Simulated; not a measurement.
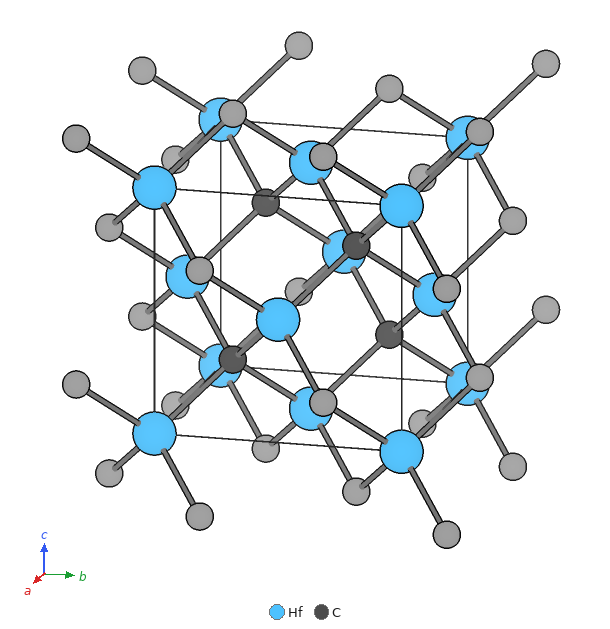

We look at a ball-and-stick model of the crystal slightly off an axis. Thin lines show the conventional unit cell, with boundary atoms drawn in all their periodic places. Neighbours across the faces are drawn wherever a bond reaches them, in fainter colours.

HfC, zinc blende (sphalerite type), space group F-43m (No. 216), a = 5.044 Å, b = 5.044 Å, c = 5.044 Å, α = 90.00°, β = 90.00°, γ = 90.00°. The initial geometry was a structure type filled with these elements by a generator (whether the compound takes this form wasn't checked). Earlier steps of the study may have refined or changed the cell and positions. An electronic-structure calculation with the program was run on it.

This one geometry was computed with an electronic-structure code (DFT, plane waves, PAW) at six levels of theory: PBEsol, PBE with spin-orbit coupling, HSE06, r2SCAN, LDA and PBE.

Which level gives the highest pressure at this volume, and what does that say about its equilibrium volume?

Highest: PBE (0.0 GPa), which points to the largest equilibrium volume. Lowest, with the smallest volume: LDA (-8.3 GPa). Levels within 0.5 GPa of each other can't be told apart.

How does the band gap change with the level of theory?

PBE with spin-orbit coupling: a gap of 0.19 eV on the k-mesh; LDA: a gap of 0.22 eV on the k-mesh; PBEsol: a gap of 0.22 eV on the k-mesh; PBE: a gap of 0.29 eV, direct; r2SCAN: a gap of 0.58 eV on the k-mesh; HSE06: a gap of 0.99 eV on the k-mesh.

Collect the results in a table.

| level | cutoff (eV) | k-mesh of the run's cell | gap (eV) | pressure (GPa) |
| --- | --- | --- | --- | --- |
| PBEsol | 420 | 12×12×12 | 0.22 | -4.5 |
| PBE with spin-orbit coupling | 420 | 12×12×12 | 0.19 | -0.7 |
| HSE06 | 420 | 8×8×8 | 0.99 | -1.1 |
| r2SCAN | 500 | 12×12×12 | 0.58 | -1.7 |
| LDA | 420 | 12×12×12 | 0.22 | -8.3 |
| PBE | 420 | 12×12×12 | 0.29 | 0.0 |

Gaps are taken on the k-mesh, the band path or extra points of each run.

Wall time of the runs with 2 atoms in the input: LDA single point, 4.2 s; PBEsol single point, 4.2 s; r2SCAN single point, 12 s; PBE single point with spin-orbit coupling, 24 s; PBE single point, 31 s; HSE06 single point, 1.7 min. They ran on 2 threads of Arm Neoverse N1. Launch command: `dft run input.yaml --threads 2 --pin off --max-ram 2662MiB --backend cpu --events-out ev --progress --plain --runs-dir out`. Each time covers all that its run computed. The hosts were shared, and the program was a development build.
